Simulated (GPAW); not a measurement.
# Al (P6/mmm) in GPAW: further runs

One crystal, Al, is run at these levels: PBE; tasks: single point.

All numbers are computed with GPAW 26.7.0; they aren't measurements. Logs are shortened: lines on timing, memory, paths and dates and some standing lists are left out, and cuts for length are marked. The log counts tension as positive stress, the text compression.

### 1 Starting point

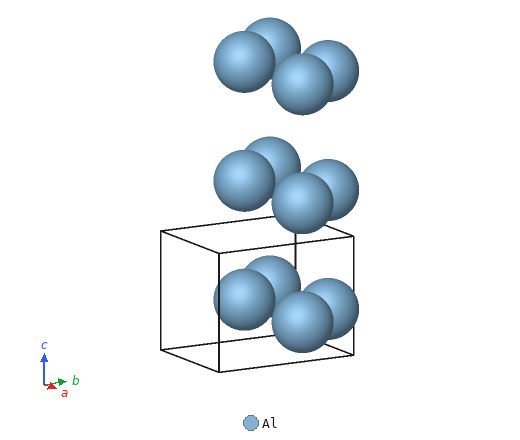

The structure, seen slightly off an axis (aluminium light blue).

The cell was built by a generator and needn't be a form met in nature.

### 2 Single point, PBE

Contents of run.py:

```python
from ase.dft.bandgap import bandgap
from ase.io import read, write
from ase.units import GPa
from gpaw import GPAW, PW

atoms = read('POSCAR')

calc = GPAW(mode=PW(600),
            xc='PBE',
            kpts={'size': (7, 7, 10), 'gamma': True},
            occupations={'name': 'fermi-dirac', 'width': 0.05},
            nbands=10,
            convergence={'density': 1e-05, 'energy': 1e-05},
            maxiter=150,
            txt='gpaw.txt')
atoms.calc = calc
energy = atoms.get_potential_energy()
forces = atoms.get_forces()
stress = atoms.get_stress()
calc.write('gs.gpw')
write('result.traj', atoms)
print(f'Energy: {energy:.6f} eV')
print('Forces (eV/A):')
print(forces.round(4))
print('Stress (GPa):', (stress / GPa).round(3))
print('Fermi level:', round(calc.get_fermi_level(), 4), 'eV')
print(f'Gap: {bandgap(calc)[0]:.4f} eV, direct: {bandgap(calc, direct=True)[0]:.4f} eV')
```

Contents of POSCAR:

```
Al
1.0
    4.5467296547      0.0000000000      0.0000000000
   -2.2733648274      3.9375833851      0.0000000000
    0.0000000000      0.0000000000      2.7539300000
Al
2
Direct
    0.3333300000      0.6666700000      0.5000000000
    0.6666633333      0.3333366667      0.5000000000
```

Potentials or basis: GPAW PAW data sets (gpaw-data 1.2.1), pw.

Launch:

```
$ OMP_NUM_THREADS=1 python run.py
```

gpaw.txt:

```text
__  _  _
 | _ |_)|_||  |
 |__||  | ||/\| - 26.7.0

Input parameters:
  mode=PW(ecut=600.0),
  convergence={'density': 1e-05, 'energy': 1e-05},
  kpts=MonkhorstPack(size=(7, 7, 10), gamma=True),
  maxiter=150,
  nbands=10,
  occupations=Occupations(name='fermi-dirac', width=0.05),
  xc=XC(name='PBE')

Diagonalizing LCAO Hamiltonian
Converting LCAO to pw mode

        Al  Al

Atoms  # Å, Bohr magnetons
|   | symbol |         x |        y |        z |    initial magnetic moments |
|---|--------|-----------|----------|----------|-----------------------------|
| 0 |     Al | -0.000023 | 2.625069 | 1.376965 | ( 0.0000,  0.0000,  0.0000) |
| 1 |     Al |  2.273342 | 1.312541 | 1.376965 | ( 0.0000,  0.0000,  0.0000) |

Unit cell  # Å
| periodic |         x |        y |        z |  lengths |     angles |
|----------|-----------|----------|----------|----------|------------|
|      yes |  4.546730 | 0.000000 | 0.000000 | 4.546730 |  90.000000 |
|      yes | -2.273365 | 3.937583 | 0.000000 | 4.546730 |  90.000000 |
|      yes |  0.000000 | 0.000000 | 2.753930 | 2.753930 | 120.000000 |

Number of symmetries: 4
Symmetry operations  # r_c * U_cc + t_c -> r_c
|   | kind |            matrix            |
|---|------|------------------------------|
| 0 |  E   |  1, 0, 0,  0, 1, 0,  0, 0, 1 |
| 1 |  σ   |  1, 0, 0,  0, 1, 0,  0, 0,-1 |
| 2 |  σ   |  0,-1, 0, -1, 0, 0,  0, 0, 1 |
| 3 |  C2  |  0,-1, 0, -1, 0, 0,  0, 0,-1 |

BZ-sampling:
  Number of BZ points: 490
  Number of IBZ points: 96

  Monkhorst-Pack size: [7, 7, 10]
  Monkhorst-Pack shift: [0.0, 0.0, 0.05]

K-points  # in reciprocal-cell coordinates
|     |                                coordinates |     weight |
|-----|--------------------------------------------|------------|
|   0 | (  0.00000000,   0.00000000,   0.00000000) | 0.00204082 |
|   1 | (  0.00000000,   0.00000000,   0.10000000) | 0.00408163 |
|   2 | (  0.00000000,   0.00000000,   0.20000000) | 0.00408163 |
|   3 | (  0.00000000,   0.00000000,   0.30000000) | 0.00408163 |
|   4 | (  0.00000000,   0.00000000,   0.40000000) | 0.00408163 |
|   5 | (  0.00000000,   0.00000000,   0.50000000) | 0.00204082 |
|   6 | (  0.14285714,  -0.14285714,   0.00000000) | 0.00408163 |
|   7 | (  0.14285714,  -0.14285714,   0.10000000) | 0.00816327 |
|   8 | (  0.14285714,  -0.14285714,   0.20000000) | 0.00816327 |
|   9 | (  0.14285714,  -0.14285714,   0.30000000) | 0.00816327 |
| ... |                                            |            |
|  95 | (  0.42857143,   0.42857143,   0.50000000) | 0.00408163 |

Plane wave coefficients: 1661
Cutoff: 600.0 eV

Spin-components: 1 (collinear spins)
Bands:           10
Projectors:      10
Spin-degeneracy: 2
Datatype:        complex128

Parallelization:
  kpt:    1
  domain: 1
  band:   1

Density:
  Valence electrons: 6.0
  Components: 1
  Grid points: [27 27 16]
  Charge: 0.0  # |e|

Potential:
  Grid points: [27 27 16]

species:
  Al:
    name:    Aluminium
    Z:       13.0
    valence: 3
    core:    10
    charge:  0.0  # [|e|]
    compensation charges:
      type: gauss
      rc: 0.34  # [Å]
      lmax: 2
    cutoffs:
      filter: 1.91  # [Å]
      core: 2.36  # [Å]
    projectors
    | kind |    occ | energy [eV] | rcut [Å] |
    |------|--------|-------------|----------|
    |   3s |  2.000 |      -7.753 |    1.085 |
    |   3p |  1.000 |      -2.712 |    1.085 |
    |    s |        |      19.459 |    1.085 |
    |    p |        |      24.499 |    1.085 |
    |    d |        |       0.000 |    1.085 |

    Using partial waves for Al as LCAO basis

Reference energy: -13206.846530  # eV

eigensolver:
  PPCG
  Converge bands: occupied
  niter=2

density mixing:
  MSR1-Mixer
  Pratt-step length: 0.05
  Maximum mixing coefficient: 0.75
  Old densities: 10
  SVD Regularization: 0.005
  Good broyden scale: 1.0
  Trust region scale: 1.0
  Backstep threshold: 4.0
  History deletion threshold: 6.0
  Fourier metric: weight=20.0, sigma=0.015

occupation numbers:
  Fermi-Dirac:
    width: 0.0500  # eV

poisson solver:
  ecut: 4800.0  # eV

xc functional:
  name: PBE with 2 nearest neighbor stencil

convergence criteria:
- Maximum integral of absolute [dens]ity change: 1e-05 electrons / valence electron
- Maximum [total energy] change in last 3 cyles: 1e-05 eV / valence electron
- Maximum integral of absolute [eigenst]ate change: 4e-08 eV^2 / valence electron
maximum number of iterations: 150

SCF iterations
|iter     | |      energy | eigst |  dens |
|---------|-|-------------|-------|-------|
|iter:   1| |   -6.480152 | -0.34 |       |
|iter:   2| |   -6.485429 | -2.41 | -0.92 |
|iter:   3| |   -6.498456 | -2.92 | -0.94 |
|iter:   4| |   -6.497916 | -3.58 | -1.48 |
|iter:   5| |   -6.498083 | -5.42 | -2.37 |
|iter:   6| |   -6.498097 | -6.78 | -3.07 |
|iter:   7| |   -6.498098c| -7.21 | -3.50 |
|iter:   8| |   -6.498098c| -7.91c| -4.54 |
|iter:   9| |   -6.498098c| -8.52c| -4.88 |
|iter:  10| |   -6.498098c| -9.08c| -5.37c|

Converged in 10 steps
Energy contributions relative to reference atoms: (reference = -13206.846530)

Energy contributions:
  Kinetic:           8.093571
  Coulomb:          -5.845424
  Zero:             -0.004500
  External:          0.000000
  Xc:               -8.739140
  Entropy:          -0.005209
  Spinorbit:         0.000000
  ----------------------------
  Free energy:      -6.500702
  Extrapolated:     -6.498098

dipole moment: (-0.000095, 0.000052, -0.000001)  # |e|*Ang

Fermi level: 3.370
Eigenvalues  # (at kpt = [0.000, 0.000, 0.000])
| band index |      eig [eV] | occ [0-2] |
|------------|---------------|-----------|
|          0 |        -5.391 |     2.000 |
|          1 |         2.533 |     2.000 |
|          2 |         2.533 |     2.000 |
|          3 |         2.845 |     2.000 |
|          4 |         5.604 |     0.000 |
|          5 |         5.604 |     0.000 |
|          6 |         8.877 |     0.000 |
|          7 |        12.688 |     0.000 |
|          8 |        13.296 |     0.000 |
|          9 |        18.968 |     0.000 |

No gap
No difference between direct/indirect transitions

Forces  # eV/Ang
|        x |        y |       z |
|----------|----------|---------|
|  0.00000 | -0.00000 | 0.00000 |  # Al   0
| -0.00000 |  0.00000 | 0.00000 |  # Al   1

Stress tensor  # eV/Ang^3
|         x |         y |        z |
|-----------|-----------|----------|
| -0.001514 | -0.000000 | 0.000000 |
| -0.000000 | -0.001514 | 0.000000 |
|  0.000000 |  0.000000 | 0.003134 |

# Writing to gs.gpw (mode='')
```

stdout:

```text
Energy: -6.498098 eV
Forces (eV/A):
[[ 0. -0.  0.]
 [-0.  0.  0.]]
Stress (GPa): [-0.243 -0.243  0.502  0.     0.    -0.   ]
Fermi level: 3.3701 eV
Gap: 0.0000 eV, direct: 0.0000 eV
```

It took 20 s on 1 thread of Arm Neoverse V2, shared host; peak memory 0.18 GiB.

Results:

```
Free energy            : -6.5007 eV
Pressure               : 0.0 GPa
Band gap on the k mesh : none (metal or under the smearing width)
```

### 3 Single point, PBE

Changes to run.py since step 2:

```diff
@@ -3,3 +3,5 @@
 from ase.units import GPa
-from gpaw import GPAW, PW
+from gpaw import GPAW, PW, setup_paths
+
+setup_paths.insert(0, '.')
```

POSCAR is that of step 2.

Potentials or basis: PAW data sets generated in the run's folder for this functional, pw.

Launch:

```
$ gpaw-setup -f PBE Al
$ OMP_NUM_THREADS=1 python run.py
```

It took 22 s on 1 thread of Arm Neoverse V2, shared host; peak memory 0.18 GiB.

It converged, with:

```yaml
Free_energy: -6.5003 eV
Pressure: 0.0 GPa
Band_gap_on_the_k_mesh: none (metal or under the smearing width)
```

Stress tensor (GPa, compression positive):
```
 0.24  0.00  0.00
 0.00  0.24  0.00
 0.00  0.00 -0.50
```

Levels at points of the mesh, in eV from the Fermi level:
```csv
k point,band 1,band 2,band 3,band 4,band 5,band 6
"(0.00, 0.00, 0.00)",-8.76,-0.84,-0.84,-0.53,2.23,2.23
"(0.00, 0.00, 0.50)",-4.45,-3.52,2.38,2.38,2.71,5.40
```

### 4 Single point, PBE

Changes to run.py since step 3:

```diff
@@ -13,3 +13,4 @@
             occupations={'name': 'fermi-dirac', 'width': 0.05},
-            nbands=10,
+            setups={'Al': 'jth'},
+            nbands=-7,
             convergence={'density': 1e-05, 'energy': 1e-05},
```

POSCAR is that of step 3.

Potentials or basis: JTH PAW 2.0, PBE, pw.

Launch:

```
$ OMP_NUM_THREADS=1 python run.py
```

gpaw.txt:

```text
__  _  _
 | _ |_)|_||  |
 |__||  | ||/\| - 26.7.0

Input parameters:
  mode=PW(ecut=600.0),
  convergence={'density': 1e-05, 'energy': 1e-05},
  kpts=MonkhorstPack(size=(7, 7, 10), gamma=True),
  maxiter=150,
  nbands=-7,
  occupations=Occupations(name='fermi-dirac', width=0.05),
  setups={'Al': 'jth'},
  xc=XC(name='PBE')

Diagonalizing LCAO Hamiltonian
Converting LCAO to pw mode

        Al  Al

Atoms  # Å, Bohr magnetons
|   | symbol |         x |        y |        z |    initial magnetic moments |
|---|--------|-----------|----------|----------|-----------------------------|
| 0 |     Al | -0.000023 | 2.625069 | 1.376965 | ( 0.0000,  0.0000,  0.0000) |
| 1 |     Al |  2.273342 | 1.312541 | 1.376965 | ( 0.0000,  0.0000,  0.0000) |

Unit cell  # Å
| periodic |         x |        y |        z |  lengths |     angles |
|----------|-----------|----------|----------|----------|------------|
|      yes |  4.546730 | 0.000000 | 0.000000 | 4.546730 |  90.000000 |
|      yes | -2.273365 | 3.937583 | 0.000000 | 4.546730 |  90.000000 |
|      yes |  0.000000 | 0.000000 | 2.753930 | 2.753930 | 120.000000 |

Number of symmetries: 4
Symmetry operations  # r_c * U_cc + t_c -> r_c
|   | kind |            matrix            |
|---|------|------------------------------|
| 0 |  E   |  1, 0, 0,  0, 1, 0,  0, 0, 1 |
| 1 |  σ   |  1, 0, 0,  0, 1, 0,  0, 0,-1 |
| 2 |  σ   |  0,-1, 0, -1, 0, 0,  0, 0, 1 |
| 3 |  C2  |  0,-1, 0, -1, 0, 0,  0, 0,-1 |

BZ-sampling:
  Number of BZ points: 490
  Number of IBZ points: 96

  Monkhorst-Pack size: [7, 7, 10]
[... 89 lines left out ...]
  ecut: 4800.0  # eV

xc functional:
  name: PBE with 2 nearest neighbor stencil

convergence criteria:
- Maximum integral of absolute [dens]ity change: 1e-05 electrons / valence electron
- Maximum [total energy] change in last 3 cyles: 1e-05 eV / valence electron
- Maximum integral of absolute [eigenst]ate change: 4e-08 eV^2 / valence electron
maximum number of iterations: 150

SCF iterations
|iter     | |      energy | eigst |  dens |
|---------|-|-------------|-------|-------|
|iter:   1| |   -6.543023 | -0.12 |       |
|iter:   2| |   -6.553263 | -1.62 | -0.92 |
|iter:   3| |   -6.546070 | -3.49 | -0.95 |
|iter:   4| |   -6.544911 | -4.36 | -1.43 |
|iter:   5| |   -6.545231 | -5.20 | -2.20 |
|iter:   6| |   -6.545247 | -6.55 | -2.98 |
|iter:   7| |   -6.545248c| -7.47c| -3.55 |
|iter:   8| |   -6.545248c| -7.78c| -4.44 |
|iter:   9| |   -6.545248c| -8.19c| -4.89 |
|iter:  10| |   -6.545248c| -9.25c| -5.66c|

Converged in 10 steps
Energy contributions relative to reference atoms: (reference = -13207.573372)

Energy contributions:
  Kinetic:           7.081781
  Coulomb:          -4.929112
  Zero:             -0.050922
  External:          0.000000
  Xc:               -8.644393
  Entropy:          -0.005203
  Spinorbit:         0.000000
  ----------------------------
  Free energy:      -6.547849
  Extrapolated:     -6.545248

dipole moment: (-0.000098, 0.000047, -0.000005)  # |e|*Ang

Fermi level: 3.279
Eigenvalues  # (at kpt = [0.000, 0.000, 0.000])
| band index |      eig [eV] | occ [0-2] |
|------------|---------------|-----------|
|          0 |        -5.481 |     2.000 |
|          1 |         2.443 |     2.000 |
|          2 |         2.443 |     2.000 |
|          3 |         2.751 |     2.000 |
|          4 |         5.519 |     0.000 |
|          5 |         5.519 |     0.000 |
|          6 |         8.788 |     0.000 |
|          7 |        12.580 |     0.000 |
|          8 |        13.203 |     0.000 |
|          9 |        18.847 |     0.000 |

No gap
No difference between direct/indirect transitions

Forces  # eV/Ang
|        x |        y |       z |
|----------|----------|---------|
|  0.00000 | -0.00000 | 0.00000 |  # Al   0
| -0.00000 |  0.00000 | 0.00000 |  # Al   1

Stress tensor  # eV/Ang^3
|         x |         y |        z |
|-----------|-----------|----------|
| -0.000507 | -0.000000 | 0.000000 |
| -0.000000 | -0.000507 | 0.000000 |
|  0.000000 |  0.000000 | 0.004061 |

# Writing to gs.gpw (mode='')
```

stdout:

```text
Energy: -6.545248 eV
Forces (eV/A):
[[ 0. -0.  0.]
 [-0.  0.  0.]]
Stress (GPa): [-0.081 -0.081  0.651  0.     0.    -0.   ]
Fermi level: 3.2794 eV
Gap: 0.0000 eV, direct: 0.0000 eV
```

It took 20 s on 1 thread of Arm Neoverse V2, shared host; peak memory 0.17 GiB.

Results:

* Free energy: -6.5478 eV
* Pressure: -0.2 GPa
* Band gap on the k mesh: none (metal or under the smearing width)

Stress tensor (GPa, compression positive):
```
 0.08  0.00  0.00
 0.00  0.08  0.00
 0.00  0.00 -0.65
```

Levels at points of the mesh, in eV from the Fermi level:
| k point | band 1 | band 2 | band 3 | band 4 | band 5 | band 6 |
| --- | --- | --- | --- | --- | --- | --- |
| (0.00, 0.00, 0.00) | -8.76 | -0.84 | -0.84 | -0.53 | 2.24 | 2.24 |
| (0.00, 0.00, 0.50) | -4.45 | -3.52 | 2.38 | 2.38 | 2.70 | 5.41 |

Caveat: the program truncates these outside data sets.

### 5 Single point, PBE

Changes to run.py since step 4:

```diff
@@ -9,3 +9,3 @@
 
-calc = GPAW(mode=PW(600),
+calc = GPAW(mode=PW(1100),
             xc='PBE',
@@ -13,3 +13,3 @@
             occupations={'name': 'fermi-dirac', 'width': 0.05},
-            setups={'Al': 'jth'},
+            setups='sg15',
             nbands=-7,
```

POSCAR is that of step 4.

Potentials or basis: SG15 ONCV 1.2, pw.

Launch:

```
$ OMP_NUM_THREADS=1 python run.py
```

gpaw.txt:

```text
__  _  _
 | _ |_)|_||  |
 |__||  | ||/\| - 26.7.0

Input parameters:
  mode=PW(ecut=1100.0),
  convergence={'density': 1e-05, 'energy': 1e-05},
  kpts=MonkhorstPack(size=(7, 7, 10), gamma=True),
  maxiter=150,
  nbands=-7,
  occupations=Occupations(name='fermi-dirac', width=0.05),
  setups={'default': 'sg15'},
  xc=XC(name='PBE')

Diagonalizing LCAO Hamiltonian
Converting LCAO to pw mode

        Al  Al

Atoms  # Å, Bohr magnetons
|   | symbol |         x |        y |        z |    initial magnetic moments |
|---|--------|-----------|----------|----------|-----------------------------|
| 0 |     Al | -0.000023 | 2.625069 | 1.376965 | ( 0.0000,  0.0000,  0.0000) |
| 1 |     Al |  2.273342 | 1.312541 | 1.376965 | ( 0.0000,  0.0000,  0.0000) |

Unit cell  # Å
| periodic |         x |        y |        z |  lengths |     angles |
|----------|-----------|----------|----------|----------|------------|
|      yes |  4.546730 | 0.000000 | 0.000000 | 4.546730 |  90.000000 |
|      yes | -2.273365 | 3.937583 | 0.000000 | 4.546730 |  90.000000 |
|      yes |  0.000000 | 0.000000 | 2.753930 | 2.753930 | 120.000000 |

Number of symmetries: 4
Symmetry operations  # r_c * U_cc + t_c -> r_c
|   | kind |            matrix            |
|---|------|------------------------------|
| 0 |  E   |  1, 0, 0,  0, 1, 0,  0, 0, 1 |
| 1 |  σ   |  1, 0, 0,  0, 1, 0,  0, 0,-1 |
| 2 |  σ   |  0,-1, 0, -1, 0, 0,  0, 0, 1 |
| 3 |  C2  |  0,-1, 0, -1, 0, 0,  0, 0,-1 |

[... 103 lines left out ...]
- Maximum [total energy] change in last 3 cyles: 1e-05 eV / valence electron
- Maximum integral of absolute [eigenst]ate change: 4e-08 eV^2 / valence electron
maximum number of iterations: 150

SCF iterations
|iter     | |      energy | eigst |  dens |
|---------|-|-------------|-------|-------|
|iter:   1| |-3765.435308 | -0.21 |       |
|iter:   2| |-3765.451080 | -1.78 | -1.41 |
|iter:   3| |-3765.448556 | -3.19 | -1.44 |
|iter:   4| |-3765.446890 | -3.62 | -1.92 |
|iter:   5| |-3765.447405 | -4.89 | -2.71 |
|iter:   6| |-3765.447443 | -6.38 | -3.41 |
|iter:   7| |-3765.447444c| -7.32 | -4.05 |
|iter:   8| |-3765.447444c| -7.86c| -4.84 |
|iter:   9| |-3765.447444c| -8.35c| -5.24c|

Converged in 9 steps
Energy contributions relative to reference atoms: (reference = 0.000000)

Energy contributions:
  Kinetic:         779.424698
  Coulomb:       -3541.627231
  Zero:           -579.973241
  External:          0.000000
  Xc:             -423.269058
  Entropy:          -0.005222
  Spinorbit:         0.000000
  ----------------------------
  Free energy:   -3765.450055
  Extrapolated:  -3765.447444

dipole moment: (-0.000093, 0.000054, 0.000000)  # |e|*Ang

Fermi level: 3.038
Eigenvalues  # (at kpt = [0.000, 0.000, 0.000])
| band index |      eig [eV] | occ [0-2] |
|------------|---------------|-----------|
|          0 |      -100.145 |     2.000 |
|        ... |               |           |
|          4 |       -61.652 |     2.000 |
|          5 |       -61.652 |     2.000 |
|          6 |       -61.631 |     2.000 |
|          7 |       -61.631 |     2.000 |
|          8 |        -5.724 |     2.000 |
|          9 |         2.201 |     2.000 |
|         10 |         2.202 |     2.000 |
|         11 |         2.520 |     2.000 |
|         12 |         5.283 |     0.000 |
|         13 |         5.283 |     0.000 |
|         14 |         8.559 |     0.000 |
|         15 |        12.344 |     0.000 |
|         16 |        13.032 |     0.000 |
|         17 |        18.661 |     0.000 |

No gap
No difference between direct/indirect transitions

Forces  # eV/Ang
|       x |        y |       z |
|---------|----------|---------|
| 0.00000 | -0.00000 | 0.00000 |  # Al   0
| 0.00001 | -0.00001 | 0.00000 |  # Al   1

Stress tensor  # eV/Ang^3
|         x |         y |        z |
|-----------|-----------|----------|
| -0.001367 |  0.000000 | 0.000000 |
|  0.000000 | -0.001367 | 0.000000 |
|  0.000000 |  0.000000 | 0.003032 |

# Writing to gs.gpw (mode='')
```

It took 94 s on 1 thread of Arm Neoverse V2, shared host; peak memory 0.31 GiB.

What came out:

* Free energy: -3765.4501 eV
* Pressure: 0.0 GPa
* Band gap on the k mesh: none (metal or under the smearing width)

### 6 Overview

| potentials or basis | cutoff (eV) | data set | gap on the mesh (eV) | pressure (GPa) |
| --- | --- | --- | --- | --- |
| GPAW PAW data sets (gpaw-data 1.2.1), pw | 600 | - | none | 0.0 |
| PAW data sets generated in the run's folder for this functional, pw | 600 | - | none | 0.0 |
| JTH PAW 2.0, PBE, pw | 600 | Al jth | none | -0.2 |
| SG15 ONCV 1.2, pw | 1100 | - | none | 0.0 |

Alike in all rows: task single point; level PBE; no spin polarisation; cell as given; k mesh 7 × 7 × 10; smearing fermi-dirac 0.05 eV.

Caveats: the program truncates these outside data sets (some runs).

Absolute energies hang on the potentials; compare differences alone.
